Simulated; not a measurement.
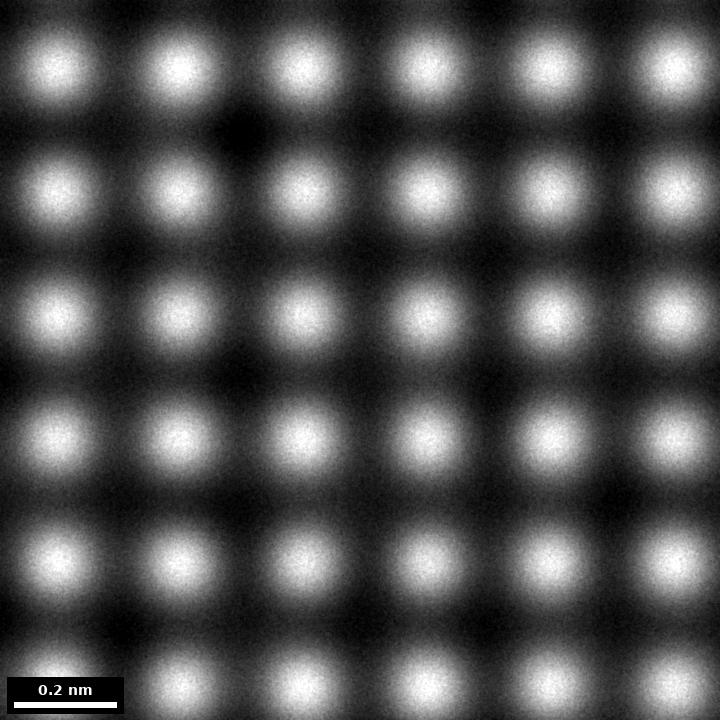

Integrated-DPC-like image of Ga (Im-3m, No. 229) along [001]. Simulated as the projected potential of neutral atoms (B = 0.5 Å²) blurred by a 1.04 Å probe, the thin-sample limit of integrated differential phase contrast. Shot noise and the speckle of an amorphous layer were added. Atomic positions: the input geometry of an electronic-structure calculation (not necessarily at equilibrium); the starting structure was generated, so it need not be a known form of this composition.

Question: Describe what the image shows.

Answer: The columns repeat on a square net with a repeat of 2.40 Å (plane group p4mm). All columns are alike (Ga). The shortest distance between visible columns is 2.40 Å in projection. Along the beam the structure repeats every 3.40 Å (by the cell; the image doesn't show it).

Cost: the PBE single point behind this took 0.87 s of wall time on 4 threads (processor not recorded). The program was a development build.
